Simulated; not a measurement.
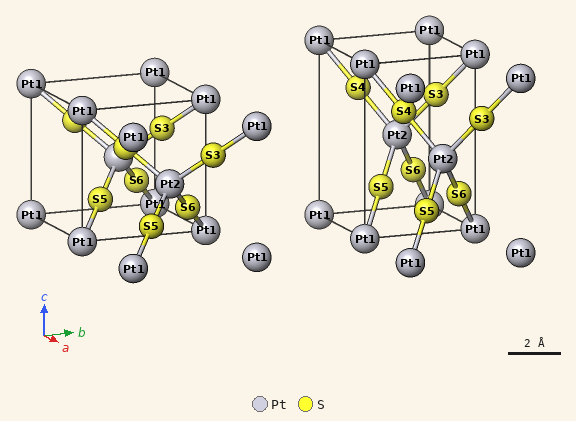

Two geometries of crystalline PtS2 (a generated structure, set up in P4_2/nnm) (coarse preliminary run), drawn at one scale. One is the start of a relaxation, the other its converged end. The picture is a ball-and-stick view of the cell of the calculation, repeated 2 × 1 × 1 with one cell outlined, seen slightly off an axis.

These are results of an electronic-structure code, DFT PBE, scalar-relativistic, plane waves, PAW, not measurements. (plane-wave cutoff 420 eV; k-point mesh 4 × 4 × 4; occupations gaussian; smearing width 0.1 eV; no spin polarisation; cell and atoms relaxed; force threshold 0.04 eV/Å; at most 70 steps)

> Which one is relaxed?

The left one is the relaxed one. The atoms keep their places relative to the cell (all moves are under 0.005 Å). The volume changes by −5.8 %, with a = b 4.640 → 5.194 Å (+12.0 %), c 6.943 → 5.219 Å (−24.8 %). Some distances before and after: Pt1–S3 2.388 → 2.253 Å. Bond angles that change, for instance: S3–Pt1–S4 86.8° → 109.2°, S3–Pt1–S5 121.9° → 109.6°. The space group, which depends on the tolerance, stays P4_2/nnm (No. 134). Over 6 accepted moves (8 points after the start) the energy falls by 1.417 eV per cell of the calculation. All forces vanish by symmetry, so only the cell relaxes. Pressure: −7.75 GPa at the start and −0.02 GPa at the end. At 2 points the geometry stayed and the basis and grid were re-selected for the new cell (energy shift of 9.9 meV per cell of the calculation at most each time). The run took 44 s on 1 thread of Arm Neoverse V2 (shared host), peak memory 0.4 GiB.
